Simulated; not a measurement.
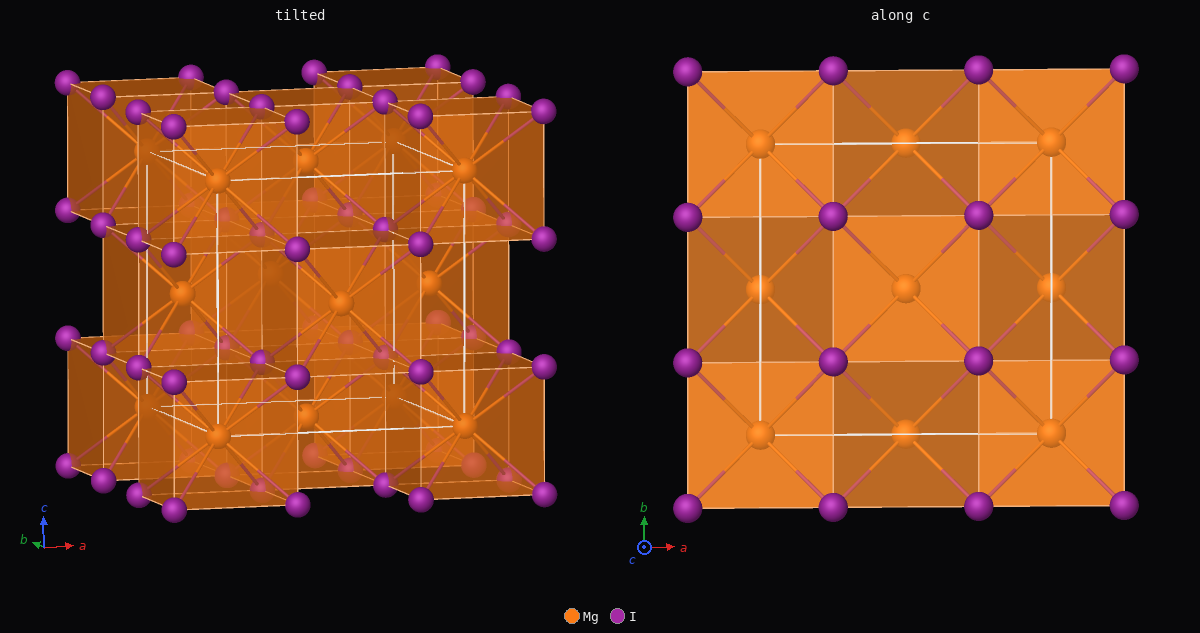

Polyhedral representation of a periodic structure, projected slightly off an axis and along the c axis. The lines enclose the drawn cell (a repeat of the simulation cell); boundary atoms appear with their images. Some neighbours outside the box are added.

MgI$_{2}$, a = 7.537 Å, b = 7.537 Å, c = 7.537 Å, α = 89.61°, β = 89.61°, γ = 89.61°. Strictly the space group is R-3m (No. 166, within 0.01 Å). It is a distorted form of a face-centred cubic structure, space group Fm-3m (No. 225) within 0.25 Å: fluorite (CaF₂ type). It goes back to a structure type filled with these elements by a generator (whether the compound takes this form wasn't checked). The cell was then strained or its atoms displaced on purpose. A calculation with the program used it as input.

This one geometry was computed with an electronic-structure code (DFT, plane waves, PAW) at three levels of theory: HSE06, PBE and r2SCAN. It was relaxed with r2SCAN and then strained.

> How does the band gap change with the level of theory?

PBE: a gap of 0.59 eV, indirect; r2SCAN: a gap of 1.32 eV, indirect; HSE06: a gap of 1.41 eV, indirect.

> Collect the results in a table.

| level | cutoff (eV) | k-mesh of the run's cell | gap (eV) | pressure (GPa) |
| --- | --- | --- | --- | --- |
| HSE06 | 420 | 4×4×4 | 1.41 | -0.7 |
| PBE | 420 | 6×6×6 | 0.59 | -0.1 |
| r2SCAN | 500 | 6×6×6 | 1.32 | -0.3 |

Gaps are taken on the k-mesh, the band path or extra points of each run.

Wall time of the runs with 3 atoms in the input: PBE single point, 2.3 s; r2SCAN single point, 5.8 s; HSE06 single point, 43 s. They ran on 4 threads (processor not recorded). This isn't a like-for-like benchmark. The program was a development build.
